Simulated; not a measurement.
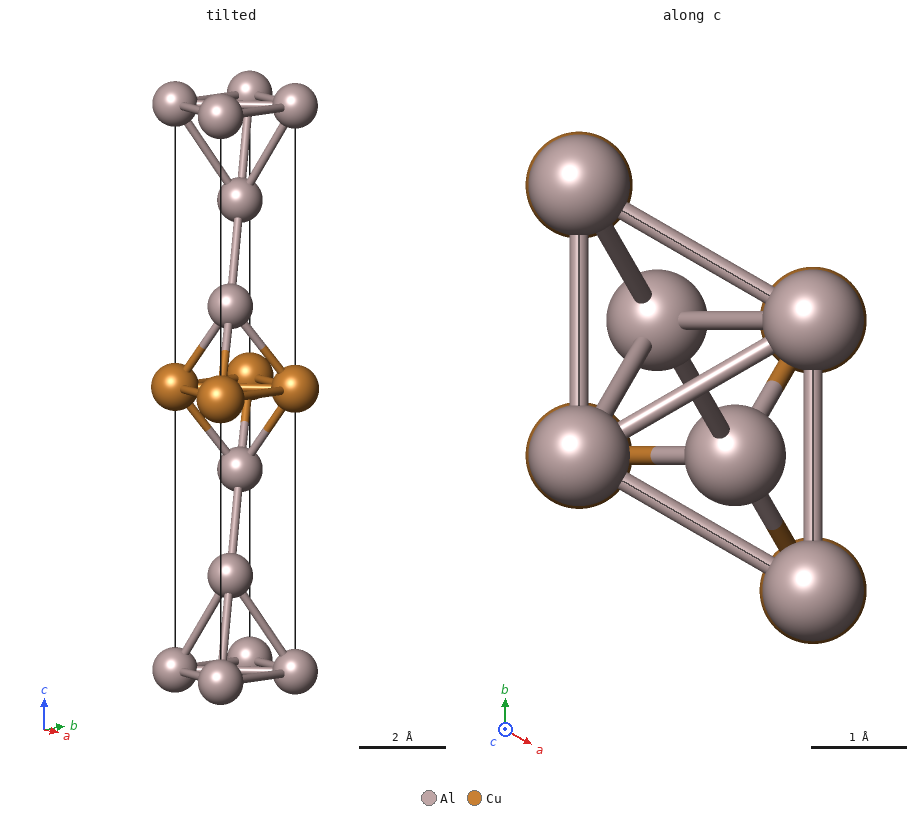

View slightly off an axis and along the c axis, drawn as a ball-and-stick model. Thin lines show the conventional unit cell, with boundary atoms drawn in all their periodic places. Cell: a = 2.84 Å, b = 2.84 Å, c = 13.37 Å, α = 90.00°, β = 90.00°, γ = 120.00°.

The model was built from a structure type filled with these elements by a generator (whether the compound takes this form wasn't checked). Earlier steps of the study, as a rule a relaxation of our own, may have changed the cell and positions, so they can lie some per cent off the listed ones. The program was used for an electronic-structure calculation on it.

> Explain the picture.

The formula is Al5Cu. Its lattice is primitive hexagonal, its space group P-3m1 (No. 164). Content of the cell: 5 Al, 1 Cu (Z = 1). Cu bonds to six Al and six Cu in a distorted cuboctahedral arrangement (about 2.6 Å to Al, 2.8 Å to Cu). Al takes three kinds of site: 1a with twelve Al in a cuboctahedral arrangement at about 2.8 Å; 2d with twelve Al in a cuboctahedral arrangement at about 2.8 Å; 2d with nine Al and three Cu in a distorted cuboctahedral arrangement (about 2.8 Å to Al, 2.6 Å to Cu). The bonds build a three-dimensional framework.

The calculation used DFT PBE, scalar-relativistic, plane waves, PAW, with an energy cutoff of 420 eV, Brillouin-zone sampling on an 18×18×4 mesh, Gaussian smearing of 0.1 eV, no spin polarisation.

> Predict the gap.

No gap: in this calculation bands cross the Fermi level.

> How are the electrons shared out in a Bader analysis?

Al -0.03 to +0.46 e; Cu -0.89 e.

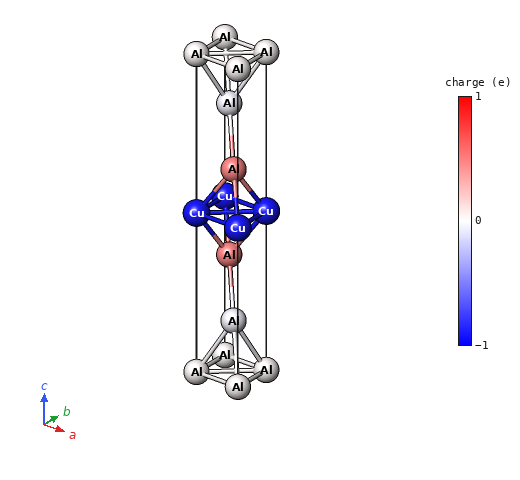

The atoms coloured by those charges. The run's cell of 6 atoms is drawn.

> Is this an equilibrium geometry for the method given?

Yes. All forces vanish to within 0.01 eV/Å. The pressure is 0.0 GPa, close to zero.

Cost: the PBE single point behind this (6 atoms in its input) needed 23 s of wall time on 4 threads of Arm Neoverse V2, with a peak memory of 0.71 GiB. Command: `dft run input.yaml --threads 4 --pin off --max-ram 8192MiB --backend cpu --events-out ev --progress --plain --runs-dir out`. The host was shared with other jobs. The program was a development build.
